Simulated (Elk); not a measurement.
## ZrNb: density-of-states calculation

System: ZrNb (defect cell, 2 atoms in the cell).
Method: DFT, LDA (Perdew-Wang), all-electron APW+lo, Dirac cores, scalar-relativistic bands, no spin polarisation (Elk 11.2.3 (patched build)).

It belongs to a series of runs on one base structure; here: atom 1 (Zr) replaced by Nb.

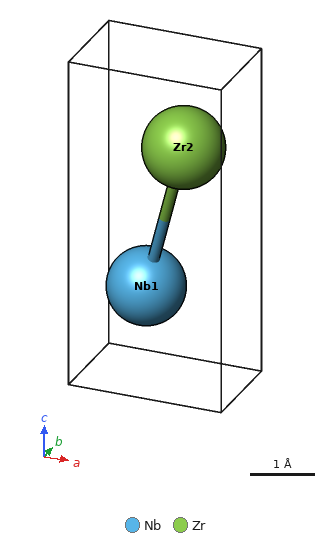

The input geometry (ball-and-stick view of the cell of the calculation, seen slightly off an axis; atoms are numbered from 1 in the order of the input). Near neighbours in the crystal (not all of them lie inside the picture): Nb has 6 Nb at 3.22 Å and 6 Zr at 3.20 Å; Zr has 6 Nb at 3.20 Å and 6 Zr at 3.22 Å.

**Input (elk.in)**
```
tasks
  0
  10

xctype
  3

rgkmax
  7.0

gmaxvr
  12.0

lmaxapw
  8

lmaxo
  6

lmaxi
  3

nrmtscf
  1.5

nempty
  10

epspot
  1e-06

epsengy
  1e-05

maxscl
  120

lradstp
  4

swidth
  0.003

sppath
  './'

avec
  6.08337574477 0.00000000000 0.00000000000
  -3.04168787239 5.26835793573 0.00000000000
  0.00000000000 0.00000000000 9.85506870653

atoms
  2
  'Nb.in'
  1
  0.333333333000 0.666666667000 0.250000000000   0.000 0.000 0.000
  'Zr.in'
  1
  0.666666667000 0.333333333000 0.750000000000   0.000 0.000 0.000

ngridk
  9 9 5

wplot
  150 100 1
  -0.45 0.75
```

Launched with:
```bash
OMP_NUM_THREADS=1 elk
```

**Standard output**
```
┌─────────────────────────────────┐
│ Elk code version 11.2.3 started │
└─────────────────────────────────┘

┌──────────────────┐
│ Current task : 0 │
└──────────────────┘

Info(findsymcrys): atomic basis shift (lattice) :
  0.6666666670      0.3333333330      0.7500000000
See GEOMETRY.OUT for new atomic positions

┌───────────────────┐
│ Current task : 10 │
└───────────────────┘

Info(writedos):
 Total density of states written to TDOS.OUT

 Partial density of states written to PDOS_Sss_Aaaaa.OUT
 for all species and atoms

 Spin-quantisation axis :    0.000000000       0.000000000       1.000000000

 Eigenvalues of a random matrix symmetrised with the site
 symmetries in the Yₗₘ basis written to ELMIREP.OUT for all
 species and atoms. Degenerate eigenvalues correspond to
 irreducible representations of each site symmetry group

 Interstitial density of states written to IDOS.OUT

 Fermi energy is at zero in plots

 DOS units are states/Hartree/unit cell

┌──────────────────┐
│ Elk code stopped │
└──────────────────┘
```

**INFO.OUT (set-up, first and last loops)**
```
┌─────────────────────────┐
│ Elk code version 11.2.3 │
└─────────────────────────┘

All units are atomic (Hartree, Bohr, etc.)

┌─────────────────────────────────────────────────┐
│ Ground-state run starting from atomic densities │
└─────────────────────────────────────────────────┘

Lattice vectors :
   6.083375745       0.000000000       0.000000000
  -3.041687872       5.268357936       0.000000000
   0.000000000       0.000000000       9.855068707

Reciprocal lattice vectors :
   1.032845179      0.5963134419      -0.000000000
   0.000000000       1.192626884       0.000000000
   0.000000000      -0.000000000      0.6375587522

Unit cell volume      :    315.8490477
Brillouin zone volume :   0.7853441866

Muffin-tin inner radius fraction :   0.1000000000E-01

Nuclei treated as point charges

Species : 1 (Nb)
 parameters loaded from : Nb.in
 name : niobium
 nuclear charge    :   -41.00000000
 electronic charge :    41.00000000
 atomic mass :    169357.9704
 muffin-tin radius :    2.860000000
 number of radial points in muffin-tin :    897
 inner part over the whole radius :   0.9828529131E-02
 number on inner part of muffin-tin    :    645
 approximate nuclear radius :   0.8268951942E-04
 number of mesh points to nuclear radius :    327
 atomic positions (lattice), magnetic fields (Cartesian) :
  1 :   0.00000000  0.00000000  0.00000000    0.00000000  0.00000000  0.00000000

Species : 2 (Zr)
 parameters loaded from : Zr.in
 name : zirconium
 nuclear charge    :   -40.00000000
 electronic charge :    40.00000000
 atomic mass :    166291.1793
 muffin-tin radius :    2.860000000
 number of radial points in muffin-tin :    897
 inner part over the whole radius :   0.9862714848E-02
 number on inner part of muffin-tin    :    645
 approximate nuclear radius :   0.8202877663E-04
 number of mesh points to nuclear radius :    326
 atomic positions (lattice), magnetic fields (Cartesian) :
  1 :   0.33333333  0.66666667  0.50000000    0.00000000  0.00000000  0.00000000

Total number of atoms per unit cell :    2
Total muffin-tin volume :    195.9822342
 ratio of muffin-tin to unit cell volume :   0.6204933517

Spin treatment :
 spin-unpolarised

Number of Bravais lattice symmetries :   24
Number of crystal symmetries         :   12
Crystal has no inversion symmetry
Complex Hermitian eigensolver will be used

k-point grid :      9     9     5
k-point offset :    0.000000000       0.000000000       0.000000000
k-point set is reduced with full crystal symmetry group
Total number of k-points :       57

Muffin-tin radius times maximum |G+k| :    7.000000000
 using average radius
Maximum |G+k| for APW functions       :    2.447552448
Maximum (1/2)|G+k|²                   :    2.995256492
Maximum |G| for potential and density :    12.00000000
Constant for pseudocharge density :    9
 order of it for each species :   16  16
 order of it for pair densities of each species (exact exchange by exxq0 0: 16) :   10  10
Radial integration step length :    4

G-vector grid sizes :     24    24    40
Number of G-vectors :     9163

Maximum angular momentum used for
 APW functions            :    8
 outer part of muffin-tin :    6
 inner part of muffin-tin :    3

Total nuclear charge    :   -81.00000000
Total core charge       :    56.00000000
Total valence charge    :    25.00000000
Total excess charge     :    0.000000000
Total electronic charge :    81.00000000

Effective Wigner radius, rₛ :   0.9764169604

Number of empty states         :     20
Total number of valence states :     33
Total number of core states    :     56

Third-order local-orbitals added for an l without core states : T
Total number of local-orbitals :     31

Exchange-correlation functional :      3     0     0
 Perdew-Wang/Ceperley-Alder, Phys. Rev. B 45, 13244 (1992)
 gradient requirement :    0
 local density approximation (LDA)

Smearing type :    3
 Fermi-Dirac
Smearing width :   0.3000000000E-02
Effective electronic temperature (K) :    947.3250744

Mixing type :    3
 Broyden mixing, J. Phys. A: Math. Gen. 17, L317 (1984)

Kohn-Sham potential initialised from atomic data

┌──────────────────────────────┐
│ Self-consistent loop started │
└──────────────────────────────┘

┌─────────────────┐
│ Loop number : 1 │
└─────────────────┘

Energies :
 Fermi                       :     0.17005222426400
 sum of occupied eigenvalues :     -4403.2104801558
 electron kinetic            :      7656.7477749443
 core electron kinetic       :      7509.8154177616
 Coulomb                     :     -14843.541812087
 Coulomb potential           :     -11766.235285430
 nuclear-nuclear             :     -876.46811051523
 electron-nuclear            :     -16191.136194403
 Hartree                     :      2224.0624928315
 Madelung                    :     -8960.4241693717
 xc potential                :     -293.72296966971
 exchange                    :     -217.44217665589
 correlation                 :     -7.4664450628135
 electron entropic           :    -0.24195381756130E-02
 total energy                :     -7411.7050783995

Charges :
 core                        :    56.00000000
 valence                     :    25.00000000
 interstitial                :    3.070632804
 muffin-tins (core leakage)
  species : 1 (Nb)
   atom 1                    :    38.51270955     ( -0.1020612139E-05)
  species : 2 (Zr)
   atom 1                    :    39.41665765     ( -0.6769546737E-06)
 total in muffin-tins        :    77.92936720
 total calculated charge     :    80.99872686
 total charge                :    81.00000000
 error                       :   0.1273137106E-02

┌─────────────────┐
│ Loop number : 2 │
└─────────────────┘

Energies :
 Fermi                       :     0.17101009707141
 sum of occupied eigenvalues :     -4403.2455000339
 electron kinetic            :      7657.3710712512
 core electron kinetic       :      7510.4776076208
 Coulomb                     :     -14843.701270682
 Coulomb potential           :     -11766.287504230
 nuclear-nuclear             :     -876.46811051523
 electron-nuclear            :     -16191.402179672
 Hartree                     :      2224.1690195050
 Madelung                    :     -8960.5575185674
 xc potential                :     -294.32906705522
 exchange                    :     -217.44489634251
 correlation                 :     -7.4664397576215
 electron entropic           :    -0.25027524580923E-02
 total energy                :     -7411.2440382837

Charges :
 core                        :    56.00000000
 valence                     :    25.00000000
 interstitial                :    3.069614558
 muffin-tins (core leakage)
  species : 1 (Nb)
   atom 1                    :    38.60134994     ( -0.1021236809E-05)
  species : 2 (Zr)
   atom 1                    :    39.32903550     ( -0.6764838680E-06)
 total in muffin-tins        :    77.93038544
 total calculated charge     :    80.99875877
 total charge                :    81.00000000
 error                       :   0.1241227372E-02

RMS change in Kohn-Sham potential (target) :   0.3862255199     (  0.1000000000E-05)
Absolute change in total energy (target)   :   0.4610401158     (  0.1000000000E-04)

[... loops left out ...]

┌──────────────────┐
│ Loop number : 16 │
└──────────────────┘

Energies :
 Fermi                       :     0.26431585441815
 sum of occupied eigenvalues :     -4399.5712809024
 electron kinetic            :      7662.0035237789
 core electron kinetic       :      7510.5321002900
 Coulomb                     :     -14848.477298934
 Coulomb potential           :     -11763.038940827
 nuclear-nuclear             :     -876.46811051523
 electron-nuclear            :     -16204.533781412
 Hartree                     :      2232.5245929931
 Madelung                    :     -8966.9578285209
 xc potential                :     -298.53586385451
 exchange                    :     -217.75997199643
 correlation                 :     -7.4767159382127
 electron entropic           :    -0.27871983386297E-02
 total energy                :     -7411.7132502884

Charges :
 core                        :    56.00000000
 valence                     :    25.00000000
 interstitial                :    2.815869099
 muffin-tins (core leakage)
  species : 1 (Nb)
   atom 1                    :    39.66611750     ( -0.1034414279E-05)
  species : 2 (Zr)
   atom 1                    :    38.51801340     ( -0.7022990332E-06)
 total in muffin-tins        :    78.18413090
 total calculated charge     :    80.99886820
 total charge                :    81.00000000
 error                       :   0.1131803740E-02

RMS change in Kohn-Sham potential (target) :   0.8593293430E-07 (  0.1000000000E-05)
Absolute change in total energy (target)   :   0.7829912647E-05 (  0.1000000000E-04)

Convergence targets achieved

┌──────────────────┐
│ Loop number : 17 │
└──────────────────┘

Energies :
 Fermi                       :     0.26431575276953
 sum of occupied eigenvalues :     -4399.5712890713
 electron kinetic            :      7662.0035166357
 core electron kinetic       :      7510.5320944649
 Coulomb                     :     -14848.477296995
 Coulomb potential           :     -11763.038939772
 nuclear-nuclear             :     -876.46811051523
 electron-nuclear            :     -16204.533778478
 Hartree                     :      2232.5245919978
 Madelung                    :     -8966.9578271092
 xc potential                :     -298.53586593528
 exchange                    :     -217.75997193666
 correlation                 :     -7.4767159371361
 electron entropic           :    -0.27871984691692E-02
 total energy                :     -7411.7132554316

Charges :
 core                        :    56.00000000
 valence                     :    25.00000000
 interstitial                :    2.815869013
 muffin-tins (core leakage)
  species : 1 (Nb)
   atom 1                    :    39.66611734     ( -0.1034414392E-05)
  species : 2 (Zr)
   atom 1                    :    38.51801364     ( -0.7022987987E-06)
 total in muffin-tins        :    78.18413099
 total calculated charge     :    80.99886820
 total charge                :    81.00000000
 error                       :   0.1131803923E-02

┌──────────────────────────────┐
│ Self-consistent loop stopped │
└──────────────────────────────┘

Wrote STATE.OUT
```

**File EVALCORE.OUT**
```
Species :    1 (Nb), atom :    1
 n =  1, l =  0, k =  1 :   -689.5209713
 n =  2, l =  0, k =  1 :   -96.12700338
 n =  2, l =  1, k =  1 :   -88.25042446
 n =  2, l =  1, k =  2 :   -84.73667845
 n =  3, l =  0, k =  1 :   -15.69619239
 n =  3, l =  1, k =  1 :   -12.72905495
 n =  3, l =  1, k =  2 :   -12.15905301
 n =  3, l =  2, k =  2 :   -6.898970452
 n =  3, l =  2, k =  3 :   -6.792723318

Species :    2 (Zr), atom :    1
 n =  1, l =  0, k =  1 :   -653.3449530
 n =  2, l =  0, k =  1 :   -90.12165862
 n =  2, l =  1, k =  1 :   -82.52015924
 n =  2, l =  1, k =  2 :   -79.37044177
 n =  3, l =  0, k =  1 :   -14.34701277
 n =  3, l =  1, k =  1 :   -11.51585086
 n =  3, l =  1, k =  2 :   -11.01358898
 n =  3, l =  2, k =  2 :   -6.001829044
 n =  3, l =  2, k =  3 :   -5.909978990
```

**File LINENGY.OUT**
```
Species : 1 (Nb), atom : 1
 APW functions :
  l = 0, energy derivative = 0 :   0.1500000000
  l = 1, energy derivative = 0 :   0.1500000000
  l = 2, energy derivative = 0 :   0.1500000000
  l = 3, energy derivative = 0 :   0.1500000000
  l = 4, energy derivative = 0 :   0.1500000000
  l = 5, energy derivative = 0 :   0.1500000000
  l = 6, energy derivative = 0 :   0.1500000000
  l = 7, energy derivative = 0 :   0.1500000000
  l = 8, energy derivative = 0 :   0.1500000000
 local-orbital functions :
  l.o. = 1, l = 0, energy derivative = 0 :   0.1500000000
  l.o. = 1, l = 0, energy derivative = 1 :   0.1500000000
  l.o. = 2, l = 1, energy derivative = 0 :   0.1500000000
  l.o. = 2, l = 1, energy derivative = 1 :   0.1500000000
  l.o. = 3, l = 2, energy derivative = 0 :   0.1500000000
  l.o. = 3, l = 2, energy derivative = 1 :   0.1500000000
  l.o. = 4, l = 0, energy derivative = 0 :   0.1500000000
  l.o. = 4, l = 0, energy derivative = 0 :   -1.751129805
  l.o. = 5, l = 1, energy derivative = 0 :   0.1500000000
  l.o. = 5, l = 1, energy derivative = 0 :  -0.8704647134
  l.o. = 6, l = 2, energy derivative = 0 :   0.1500000000
  l.o. = 6, l = 2, energy derivative = 0 :   0.3601600517

Species : 2 (Zr), atom : 1
 APW functions :
  l = 0, energy derivative = 0 :   0.1500000000
  l = 1, energy derivative = 0 :   0.1500000000
  l = 2, energy derivative = 0 :   0.1500000000
  l = 3, energy derivative = 0 :   0.1500000000
  l = 4, energy derivative = 0 :   0.1500000000
  l = 5, energy derivative = 0 :   0.1500000000
  l = 6, energy derivative = 0 :   0.1500000000
  l = 7, energy derivative = 0 :   0.1500000000
  l = 8, energy derivative = 0 :   0.1500000000
 local-orbital functions :
  l.o. = 1, l = 0, energy derivative = 0 :   0.1500000000
  l.o. = 1, l = 0, energy derivative = 1 :   0.1500000000
  l.o. = 2, l = 1, energy derivative = 0 :   0.1500000000
  l.o. = 2, l = 1, energy derivative = 1 :   0.1500000000
  l.o. = 3, l = 2, energy derivative = 0 :   0.1500000000
  l.o. = 3, l = 2, energy derivative = 1 :   0.1500000000
  l.o. = 4, l = 0, energy derivative = 0 :   0.1500000000
  l.o. = 4, l = 0, energy derivative = 0 :   -1.524722836
  l.o. = 5, l = 1, energy derivative = 0 :   0.1500000000
  l.o. = 5, l = 1, energy derivative = 0 :  -0.7164062807
```

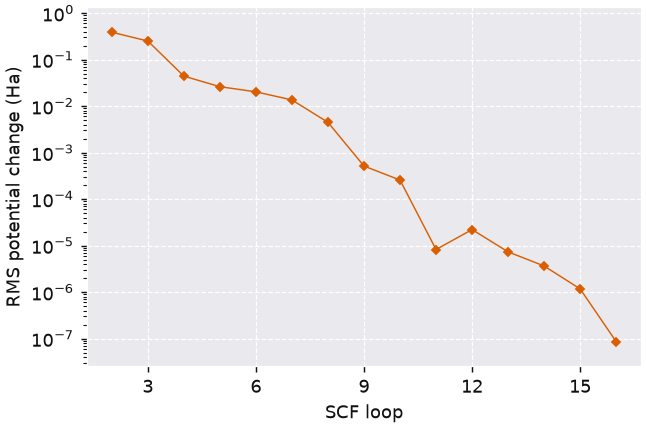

Convergence of the self-consistent field: RMS potential change against the SCF loop. The residual comes down, with one marked jump up, by a factor of about 2.5, at step 12.

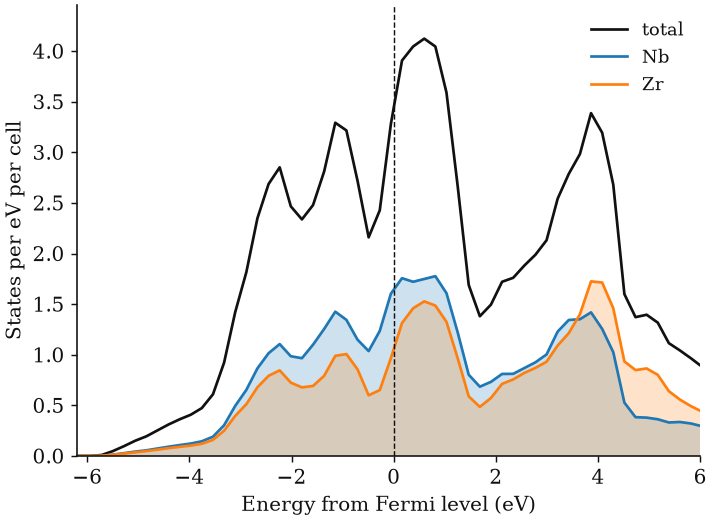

Density of states (resolved by atom and angular momentum inside the muffin-tin spheres), with energies from the Fermi level.

**Results in brief**

- outcome: converged
- total energy: −7411.713255 hartree
- Fermi energy: 0.264316 hartree
- hardware: 1 thread of Arm Neoverse N1, 60 GiB of memory available, shared host
- wall time: 30 s
- peak memory: 0.05 GiB
